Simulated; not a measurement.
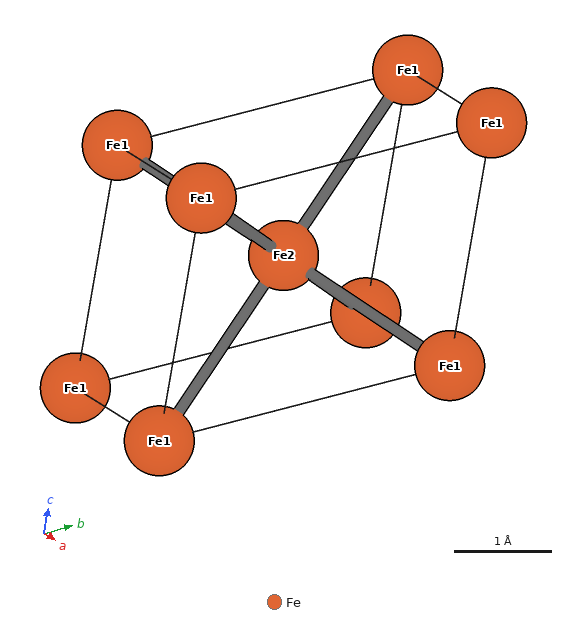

**Figure 1.** The structure (ball-and-stick view of the cell of the calculation, seen slightly off an axis; atoms are numbered from 1 in the order of the input). Near neighbours in the crystal (not all of them lie inside the picture): Fe has 6 Fe at 2.32 Å.

# Fe: a changed input and its effect

System: Fe (Pm-3m, 2 atoms in the cell).
Method of run A: DFT, RPBE, plane waves (420 eV) with PAW, scalar-relativistic, spin-polarised.

Text and figures count atoms from 1; the logs count them from 0 in places.

### Input file, run A
```yaml
crystal:
  lattice:
    - [0.0, 2.3212128726, 2.3212128726]
    - [2.3212128726, 0.0, 2.3212128726]
    - [2.3212128726, 2.3212128726, 0.0]
  atoms:
    - { symbol: Fe, position: [0.0, 0.0, 0.0], spin: 2.395 }
    - { symbol: Fe, position: [0.5, 0.5, 0.5], spin: -2.395 }
hamiltonian:
  xc: rpbe
  pseudopotentials:
    kind: paw
    paw:
      Fe: "pseudopotentials/Fe.paw"
basis:
  ecutwfc: 420
  fft_grid_basis: typed
kpoints:
  mp_grid: { grid: [13, 13, 13], shift: [0, 0, 0] }
magnetization:
  spin_polarized: true
scf:
  occupations: { method: fermi_dirac, width: 0.05 }
  lower_state_search: "off"
output:
  stress: true
```

Hardware: 2 threads of an Arm (aarch64) CPU, shared host.

### Output, shortened to warnings, some set-up lines, iterations and results (run A)
```
Basis set: ecut = 420 eV, 531 PW (Γ)
Symmetry: 48 space group operations
k-points: 84 of 2197
Initial density: superposition of atomic densities (chi_scale 0.1, normalization cell)
[...]
SCF iter   1: F=—  HF=-8968.050789 eV  |F-HF|=—  |Δ(HF+E_count)|=         —  Δρ=4.16e-2 (↑4.16e-2 ↓4.16e-2)  dr2=1.51e-1  dr2_m=2.95e-1  M=0.000 μB ∫|m|=3.953 μB  β_m=0.30  …
SCF iter   2: F=—  HF=-8968.145044 eV  |F-HF|=—  |Δ(HF+E_count)|=   9.43e-2  Δρ=3.12e-2 (↑3.12e-2 ↓3.12e-2)  dr2=6.77e-2  dr2_m=1.73e-1  M=0.000 μB ∫|m|=3.941 μB  β_m=0.30  …
SCF iter   3: F=—  HF=-8968.190229 eV  |F-HF|=—  |Δ(HF+E_count)|=   4.52e-2  Δρ=2.11e-2 (↑2.11e-2 ↓2.11e-2)  dr2=8.46e-3  dr2_m=9.70e-2  M=0.000 μB ∫|m|=3.939 μB  β_m=0.30  …
SCF iter   4: F=—  HF=-8968.235606 eV  |F-HF|=—  |Δ(HF+E_count)|=   4.54e-2  Δρ=1.57e-2 (↑1.57e-2 ↓1.57e-2)  dr2=1.38e-3  dr2_m=5.63e-2  M=0.000 μB ∫|m|=3.941 μB  β_m=0.30  …
SCF iter   5: F=—  HF=-8968.260554 eV  |F-HF|=—  |Δ(HF+E_count)|=   2.49e-2  Δρ=1.20e-2 (↑1.20e-2 ↓1.20e-2)  dr2=6.74e-4  dr2_m=3.26e-2  M=0.000 μB ∫|m|=3.945 μB  β_m=0.30  …
SCF iter   6: F=—  HF=-8968.273818 eV  |F-HF|=—  |Δ(HF+E_count)|=   1.33e-2  Δρ=9.06e-3 (↑9.06e-3 ↓9.06e-3)  dr2=3.53e-5  dr2_m=1.88e-2  M=0.000 μB ∫|m|=3.949 μB  β_m=0.30  …
SCF iter   7: F=—  HF=-8968.282777 eV  |F-HF|=—  |Δ(HF+E_count)|=   8.96e-3  Δρ=6.84e-3 (↑6.84e-3 ↓6.84e-3)  dr2=4.24e-5  dr2_m=1.07e-2  M=0.000 μB ∫|m|=3.956 μB  β_m=0.65  …
SCF iter   8: F=—  HF=-8968.297935 eV  |F-HF|=—  |Δ(HF+E_count)|=   1.52e-2  Δρ=2.09e-3 (↑2.09e-3 ↓2.09e-3)  dr2=1.70e-4  dr2_m=7.98e-4  M=0.000 μB ∫|m|=3.995 μB  β_m=0.82  …
SCF iter   9: F=—  HF=-8968.299099 eV  |F-HF|=—  |Δ(HF+E_count)|=   1.16e-3  Δρ=1.59e-3 (↑1.59e-3 ↓1.59e-3)  dr2=2.37e-5  dr2_m=5.50e-4  M=0.000 μB ∫|m|=4.037 μB  β_m=0.91  …
SCF iter  10: F=—  HF=-8968.299899 eV  |F-HF|=—  |Δ(HF+E_count)|=   8.00e-4  Δρ=6.05e-4 (↑6.05e-4 ↓6.05e-4)  dr2=1.15e-4  dr2_m=3.92e-5  M=0.000 μB ∫|m|=4.111 μB  β_m=0.94  …
SCF iter  11: F=—  HF=-8968.299973 eV  |F-HF|=—  |Δ(HF+E_count)|=   7.41e-5  Δρ=5.82e-4 (↑5.82e-4 ↓5.82e-4)  dr2=1.77e-4  dr2_m=4.75e-6  M=0.000 μB ∫|m|=4.127 μB  β_m=0.73  …
SCF iter  12: F=—  HF=-8968.299915 eV  |F-HF|=—  |Δ(HF+E_count)|=   5.83e-5  Δρ=8.45e-5 (↑8.45e-5 ↓8.45e-5)  dr2=4.11e-6  dr2_m=2.96e-7  M=0.000 μB ∫|m|=4.130 μB  β_m=0.86  …
SCF iter  13: F=-8968.299915 eV  HF=-8968.299915 eV  |F-HF|=3.40e-8  |Δ(HF+E_count)|=   8.23e-8  Δρ=1.16e-5 (↑1.16e-5 ↓1.16e-5)  dr2=6.73e-8  dr2_m=9.53e-10  M=0.000 μB …
SCF 1 converged in 13 iterations: F = -8968.299915 eV  dr2 = 6.73e-8
SCF converged after 13 iterations
Magnetization: 0.0000 μB (16.0000 up, 16.0000 down)
Absolute magnetization: 4.1317 μB (∫|ρ↑−ρ↓|, with the PAW one-centre terms)
Spin contamination: 1.6231 ħ² per cell (⟨S²⟩ above its minimum at these occupations)
Per-site moments (μB) at R_I (Å): [(1.944000808110508, 0.9575003099474999), (-1.944000808110508, 0.9575003099474999)]
Free energy (F): -8968.299915 eV
Harris-Foulkes:  -8968.299915 eV  (|F-HF|=3.40e-8)
Internal energy: -8968.256037 eV  (E = F + TS)
E sigma→0 (E₀):  -8968.277976 eV
Entropy (-TS):   -0.043878 eV (-21.939 meV/atom)
Fermi energy:    17.224992 eV
--- Per-component energies (eV) ---
  E_band       = -486.099462
  E_kinetic    = 702.647454
  E_local      = -4523.942482  (includes V_loc(G=0)·N_el)
  E_nonlocal   = 438.540331
  E_hartree    = 1900.395782
  E_xc         = -235.161113
  E_vxc        = -302.300019  (∫ρ·V_xc dr)
  E_paw        = -2744.740296  (= ΣΔE_a)
  E_vpaw       = -601.830596  (= ΣTr[D̂ρ^β])
  E_aug_tail   = 0.001748  (compensation charges beyond the density's cutoff)
  E_ewald      = -4505.901223
  E_core_change = -0.096238  (= ΣΔE_core)
  E_smearing   = -0.043878  (= −TS)
  E_closure    = -0.000000  (closes the sum)
  Σ components = -8968.299915   (vs F -8968.299915, Δ=0.00e0)
--- Stress (GPa, compression-positive) ---
       12.761599      -0.000000      -0.000000
       -0.000000      12.761599       0.000000
       -0.000000      -0.000000      12.761599
  P = ⅓ Tr σ = 12.7616 GPa (127.616 kbar)
```

The input of run B differs as follows (lines with − go, lines with + come):
```diff
-    - [0.0, 2.3212128726, 2.3212128726]
-    - [2.3212128726, 0.0, 2.3212128726]
-    - [2.3212128726, 2.3212128726, 0.0]
+    - [0.0, 2.3895226819, 2.3895226819]
+    - [2.3895226819, 0.0, 2.3895226819]
+    - [2.3895226819, 2.3895226819, 0.0]
```

How does run B compare with run A?

With the same functional and potentials, run B lies 59.9 meV per atom lower. The pressure goes from 12.76 to 4.00 GPa. The volume per atom goes from 12.51 to 13.64 Å³. The SCF takes 16 iterations against 13.

### Output, shortened to warnings, some set-up lines, iterations and results (run B)
```
Basis set: ecut = 420 eV, 531 PW (Γ)
Symmetry: 48 space group operations
k-points: 84 of 2197
Initial density: superposition of atomic densities (chi_scale 0.1, normalization cell)
[...]
SCF iter   1: F=—  HF=-8968.075571 eV  |F-HF|=—  |Δ(HF+E_count)|=         —  Δρ=2.85e-2 (↑2.85e-2 ↓2.85e-2)  dr2=9.85e-2  dr2_m=1.24e-1  M=0.000 μB ∫|m|=4.304 μB  β_m=1.00  …
SCF iter   2: F=—  HF=-8968.297134 eV  |F-HF|=—  |Δ(HF+E_count)|=   2.22e-1  Δρ=1.76e-2 (↑1.76e-2 ↓1.76e-2)  dr2=7.15e-2  dr2_m=1.59e-2  M=0.000 μB ∫|m|=4.478 μB  β_m=1.00  …
SCF iter   3: F=—  HF=-8968.317683 eV  |F-HF|=—  |Δ(HF+E_count)|=   2.05e-2  Δρ=7.74e-3 (↑7.74e-3 ↓7.74e-3)  dr2=1.22e-2  dr2_m=9.34e-3  M=0.000 μB ∫|m|=4.585 μB  β_m=1.00  …
SCF iter   4: F=—  HF=-8968.337953 eV  |F-HF|=—  |Δ(HF+E_count)|=   2.03e-2  Δρ=6.17e-3 (↑6.17e-3 ↓6.17e-3)  dr2=8.94e-3  dr2_m=1.47e-3  M=0.000 μB ∫|m|=4.630 μB  β_m=1.00  …
SCF iter   5: F=—  HF=-8968.368402 eV  |F-HF|=—  |Δ(HF+E_count)|=   3.04e-2  Δρ=2.72e-3 (↑2.72e-3 ↓2.72e-3)  dr2=2.22e-4  dr2_m=1.74e-3  M=0.000 μB ∫|m|=4.675 μB  β_m=1.00  …
[... 7 lines ...]
SCF iter  13: F=—  HF=-8968.419777 eV  |F-HF|=—  |Δ(HF+E_count)|=   5.22e-5  Δρ=1.32e-4 (↑1.32e-4 ↓1.32e-4)  dr2=3.78e-6  dr2_m=2.84e-6  M=0.000 μB ∫|m|=4.844 μB  β_m=0.69  …
SCF iter  14: F=—  HF=-8968.419778 eV  |F-HF|=—  |Δ(HF+E_count)|=   1.18e-6  Δρ=5.78e-5 (↑5.78e-5 ↓5.78e-5)  dr2=1.89e-7  dr2_m=6.27e-7  M=0.000 μB ∫|m|=4.845 μB  β_m=0.85  …
SCF iter  15: F=-8968.419779 eV  HF=-8968.419779 eV  |F-HF|=1.52e-8  |Δ(HF+E_count)|=   9.06e-7  Δρ=1.25e-5 (↑1.25e-5 ↓1.25e-5)  dr2=4.97e-8  dr2_m=1.61e-8  M=0.000 μB …
SCF iter  16: F=-8968.419779 eV  HF=-8968.419779 eV  |F-HF|=4.26e-10  |Δ(HF+E_count)|=   2.23e-8  Δρ=1.14e-6 (↑1.14e-6 ↓1.14e-6)  dr2=8.51e-10  dr2_m=9.31e-11  M=0.000 μB …
SCF 1 converged in 16 iterations: F = -8968.419779 eV  dr2 = 8.51e-10
SCF converged after 16 iterations
an eigenvalue changed by more than its tolerance at an iteration that met the thresholds in force, so the SCF went on 1 time: the last check found none over its tolerance
Magnetization: 0.0000 μB (16.0000 up, 16.0000 down)
Absolute magnetization: 4.8451 μB (∫|ρ↑−ρ↓|, with the PAW one-centre terms)
Spin contamination: 2.0519 ħ² per cell (⟨S²⟩ above its minimum at these occupations)
Per-site moments (μB) at R_I (Å): [(2.2868062084364587, 0.98567810628375), (-2.2868062084364587, 0.98567810628375)]
Free energy (F): -8968.419779 eV
Harris-Foulkes:  -8968.419779 eV  (|F-HF|=4.26e-10)
Internal energy: -8968.390378 eV  (E = F + TS)
E sigma→0 (E₀):  -8968.405079 eV
Entropy (-TS):   -0.029401 eV (-14.701 meV/atom)
Fermi energy:    15.546910 eV
--- Per-component energies (eV) ---
  E_band       = -538.940730
  E_kinetic    = 696.705276
  E_local      = -4725.872763  (includes V_loc(G=0)·N_el)
  E_nonlocal   = 441.053441
  E_hartree    = 1976.046968
  E_xc         = -233.492630
  E_vxc        = -299.955502  (∫ρ·V_xc dr)
  E_paw        = -2745.646365  (= ΣΔE_a)
  E_vpaw       = -602.968833  (= ΣTr[D̂ρ^β])
  E_aug_tail   = 0.001968  (compensation charges beyond the density's cutoff)
  E_ewald      = -4377.090036
  E_core_change = -0.096238  (= ΣΔE_core)
  E_smearing   = -0.029401  (= −TS)
  E_closure    = 0.000000  (closes the sum)
  Σ components = -8968.419779   (vs F -8968.419779, Δ=0.00e0)
--- Stress (GPa, compression-positive) ---
        3.995646       0.000000      -0.000000
       -0.000000       3.995646      -0.000000
       -0.000000       0.000000       3.995646
  P = ⅓ Tr σ = 3.9956 GPa (39.956 kbar)
```

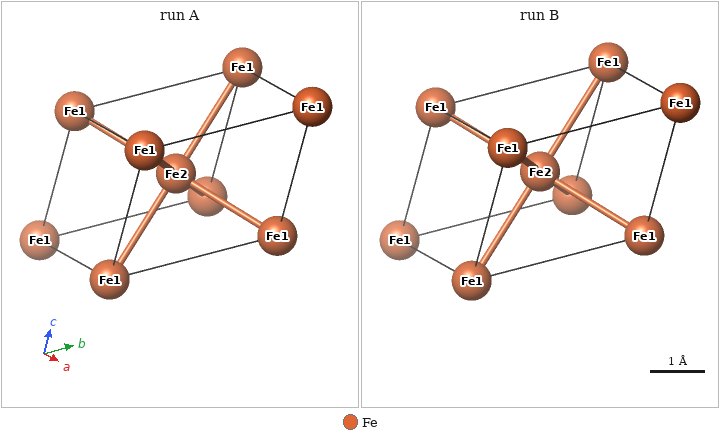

**Figure 2.** The two input geometries at one scale (ball-and-stick view of the cell of the calculation, seen slightly off an axis). The atoms keep their places relative to the cell (all moves are under 0.005 Å). The drawn cell changes as follows: a = b = c 3.283 → 3.379 Å (+2.9 %); the volume changes by +9.1 %. Among the contacts that change: Fe1–Fe2 2.321 → 2.390 Å.

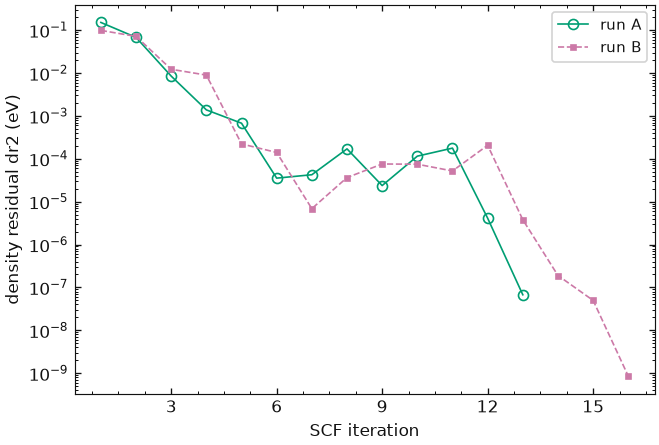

**Figure 3.** Convergence of the two runs: density residual dr2 against the SCF iteration. Run A takes 13 iterations in all, and run B takes 16.

### The two runs side by side

```csv
quantity,run A,run B
outcome,converged,converged
free energy per atom (eV),−4484.1500,−4484.2099
"energy per atom, smearing taken to zero (eV)",−4484.1390,−4484.2025
net moment of the cell (μB),0.00,0.00
absolute moment of the cell (μB),4.13,4.85
pressure (GPa),12.76,4.00
volume per atom (Å³),12.51,13.64
SCF iterations,13,16
irreducible k-points,84,84
plane waves at Γ,531,531
wall time (shared host),2.5 s,3 s
```

For run A: The cell is under a pressure of 12.8 GPa at this level, so it is not at its volume of zero pressure.
